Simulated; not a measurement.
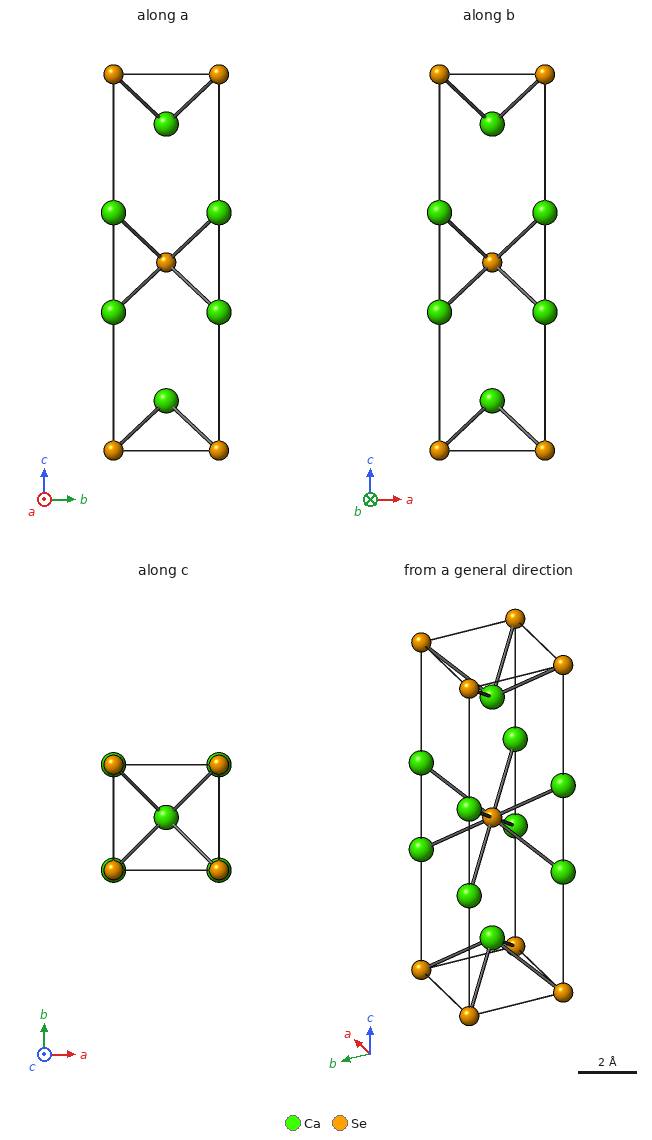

This ball-and-stick model is shown along the a axis, along the b axis, along the c axis and from a general direction. Lines trace the edges of the conventional unit cell.

Cell parameters: a = 3.69 Å, b = 3.69 Å, c = 13.16 Å, α = 90.00°, β = 90.00°, γ = 90.00°.

### What composition does the cell have?

Ca2Se. The cell holds 4 Ca, 2 Se, counting shared atoms by their share.

### Identify the Bravais lattice.

Body-centred tetragonal.

### Name the space group.

I4/mmm (No. 139), with Ca on 4e and Se on 2a.

### Describe the environment of the Se atoms.

Eight Ca in a cubic arrangement at about 3.1 Å.

### Describe the environment of the Ca atoms.

Each Ca has four Se at about 3.1 Å.

### Describe the bonded network.

The contacts within bonding distance build Ca2Se layers parallel to (001).

The structure comes from a textbook structure type filled with these elements (whether it is the usual form wasn't checked). The final geometry of a relaxation with DFT PBE, scalar-relativistic, plane waves, PAW is shown.

Timing: the PBE cell relaxation behind this (3 atoms in its input) took 1.9 min of wall time on one thread of Intel Xeon 6975P-C (Granite Rapids), with a peak memory of 1 GiB. The host was shared with other jobs. The program was a development build.
